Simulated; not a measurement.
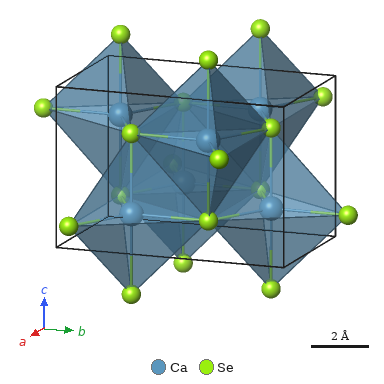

An orthographic polyhedral view of the structure, slightly off an axis. One conventional unit cell is outlined, and atoms on its boundary appear in each equivalent place. A few atoms beyond the faces are included.

CaSe, space group Cmcm (No. 63), a = 5.156 Å, b = 8.670 Å, c = 5.876 Å, α = 90.00°, β = 90.00°, γ = 90.00°. The cell started as a structure type filled with these elements by a generator (whether the compound takes this form wasn't checked). The cell was then strained or its atoms displaced on purpose. A calculation with the program used it as input.

This one geometry was computed with an electronic-structure code (DFT, plane waves, PAW) at three levels of theory: HSE06, PBE and r2SCAN. It was relaxed with r2SCAN and then strained.

### How does the band gap change with the level of theory?

PBE: a gap of 2.51 eV, direct; r2SCAN: a gap of 2.96 eV, indirect; HSE06: a gap of 3.35 eV, direct.

### Collect the results in a table.

| level | cutoff (eV) | k-mesh of the run's cell | gap (eV) | pressure (GPa) |
| --- | --- | --- | --- | --- |
| HSE06 | 420 | 4×4×4 | 3.35 | -0.8 |
| PBE | 420 | 6×6×4 | 2.51 | -0.6 |
| r2SCAN | 500 | 6×6×4 | 2.96 | -1.1 |

Gaps are taken on the k-mesh, the band path or extra points of each run.

Wall time of the runs with 4 atoms in the input: PBE single point, 6.3 s; r2SCAN single point, 15 s; HSE06 single point, 2.6 min. They ran on 2 threads (processor not recorded). This isn't a like-for-like benchmark. The program was a development build.
